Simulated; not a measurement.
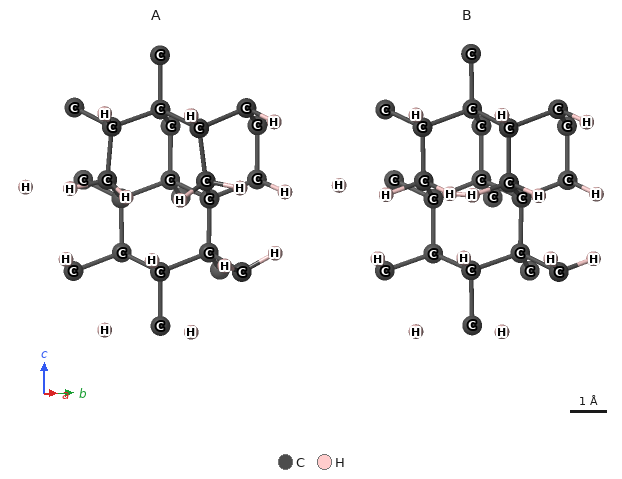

Two geometries of a wire of composition C96H50, drawn at one scale. One is the start of a relaxation, the other its converged end. The picture is a ball-and-stick view of the atoms within 4.2 Å of the atom that moves most (axes of the cell of the calculation, with the vacuum cut short (origin shifted)), seen from a free direction.

The calculation used DFT, PBEsol, PAW, plane waves. Set-up: plane-wave cutoff 420 eV; k-point mesh 1 × 1 × 3; no spin polarisation; atoms relaxed in a fixed cell; force threshold 0.03 eV/Å; at most 80 steps.

**Which geometry has the lower energy?**

Structure A is the relaxed one. An H atom moves most relative to the centre of the atoms: 0.65 Å. By element the largest moves are H 0.65 Å, C 0.25 Å. The cell doesn't change. Among the contacts that change: H–H 0.655 → 1.583 Å, C–H 1.200 → 1.109 Å, C–H 1.178 → 1.098 Å, C–C 1.576 → 1.508 Å. Near contacts open, among them: H–H (0.65 → 1.58 Å). Among the angles between lasting bonds that change: C–C–C 113.2° → 104.3°, H–C–H 111.5° → 104.1°, C–C–H 107.7° → 114.5°. Over 5 geometry steps the energy falls by 19.341 eV per cell of the calculation. Largest force component: 11 eV/Å at the start, 0.02 eV/Å at the end.

Cost: the PBEsol relaxation behind this (146 atoms in its input) took 9.7 s of wall time on one NVIDIA GB200 GPU, with 8 threads of Arm Neoverse V2. Command: `dft run in.yaml --threads 8 --pin off --max-ram 118750MiB --runs-dir r --events-out ev --progress --plain --backend cuda --devices 0, --max-vram 170GiB`. The host was shared, so the time is rough. The program was a development build.
